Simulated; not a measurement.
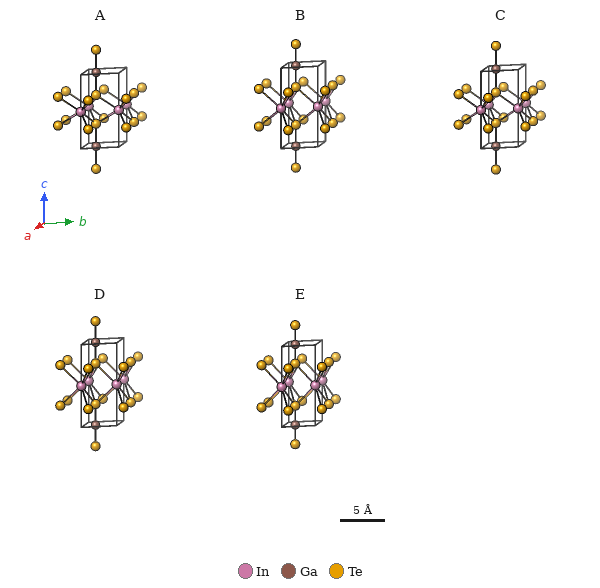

5 geometries from one relaxation of a crystal of InGaTe$_{2}$ (a generated structure, set up in P-6m2) (coarse preliminary run), in shuffled order. Style: ball-and-stick. Shown: the cell of the calculation, slightly off an axis.

These are results of DFT PBE, scalar-relativistic, plane waves, PAW, not measurements. Settings: plane-wave cutoff 420 eV; k-point mesh 6 × 6 × 2; occupations gaussian; smearing width 0.1 eV; no spin polarisation; cell and atoms relaxed; force threshold 0.04 eV/Å; at most 70 steps.

**Order the frames from highest to lowest energy.**

E, D, B, A, C. They are steps 0, 1, 2, 4, 8, at +429 meV per atom, +179 meV per atom, +121 meV per atom, +35.4 meV per atom relative to the last. After 6 accepted moves (8 points after the start) the energy has fallen by 429 meV per atom. The largest force component goes from 3.8 to 0.0077 eV/Å. Pressure: 9.21 GPa at the start and −0.08 GPa at the end. The line search rejected the trial step at point 5 of the run, counted from 0. The SCF was repeated once at an unchanged geometry on a basis and grid sized afresh for the cell, which shifted the energy by 1.7 meV per atom at most. The largest moves relative to the cell, 0.56 Å, are those of Te atoms. In and Ga stay in place. Cell: a = b 4.047 → 4.480 Å (+10.7 %), c 9.276 → 8.880 Å (−4.3 %). Volume +17.3 %. Some distances before and after: Te–Te 4.849 → 3.516 Å, Ga–Te 2.213 → 2.682 Å, In–Te 3.367 → 3.127 Å. Bond angles that change, for instance: Te–In–Te 92.1° → 68.4°, Te–In–Te 73.9° → 91.5°, In–Te–In 73.9° → 91.5°. The space group stays P-6m2 (No. 187). The run took 53 s on 1 thread of Arm Neoverse V2 (shared host), peak memory 0.41 GiB.
